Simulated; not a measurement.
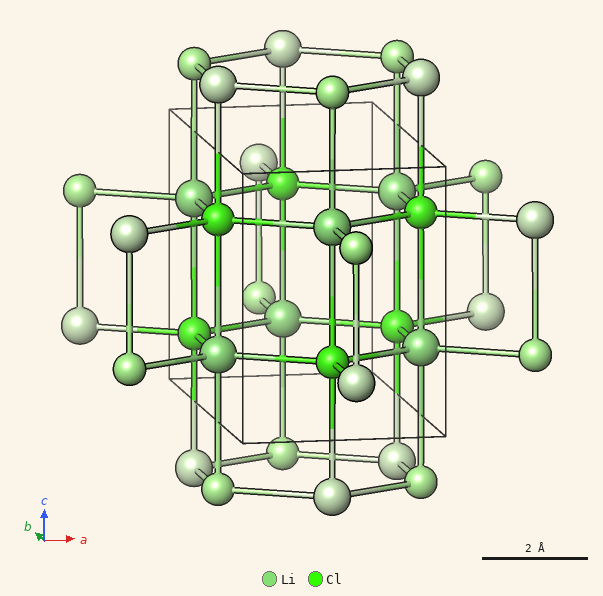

Crystal structure, ball-and-stick style, seen slightly off an axis. Lines trace the edges of the conventional unit cell. Periodic images bonded to atoms of the box are shown as well, in fainter colours.

LiCl, space group Cmcm (No. 63), a = 3.950 Å, b = 7.209 Å, c = 5.233 Å, α = 90.00°, β = 90.00°, γ = 90.00°. Provenance: a structure type filled with these elements by a generator (whether the compound takes this form wasn't checked). The cell was then strained or its atoms displaced on purpose. An electronic-structure calculation with the program was run on it.

This one geometry was computed with an electronic-structure code (DFT, plane waves, PAW) at three levels of theory: r2SCAN, PBE and HSE06. It was relaxed with r2SCAN and then strained.

Question: How does the band gap change with the level of theory?

Answer: PBE: a gap of 5.79 eV, direct; r2SCAN: a gap of 6.45 eV, direct; HSE06: a gap of 7.09 eV, direct.

Question: Collect the results in a table.

Answer:
| level | cutoff (eV) | k-mesh of the run's cell | gap (eV) | pressure (GPa) |
| --- | --- | --- | --- | --- |
| r2SCAN | 500 | 12×12×6 | 6.45 | 1.7 |
| PBE | 420 | 12×12×6 | 5.79 | 2.3 |
| HSE06 | 420 | 6×6×4 | 7.09 | 1.8 |

Gaps are taken on the k-mesh, the band path or extra points of each run.

Wall-clock times with 4 atoms in the input: PBE single point, 2.5 s; r2SCAN single point, 5.1 s; HSE06 single point, 32 s. They ran on 4 threads (processor not recorded). Launch command: `dft run input.yaml --threads 4 --pin off --max-ram 3686MiB --backend cpu --events-out ev --progress --plain --runs-dir out`. This isn't a like-for-like benchmark. The program was a development build.
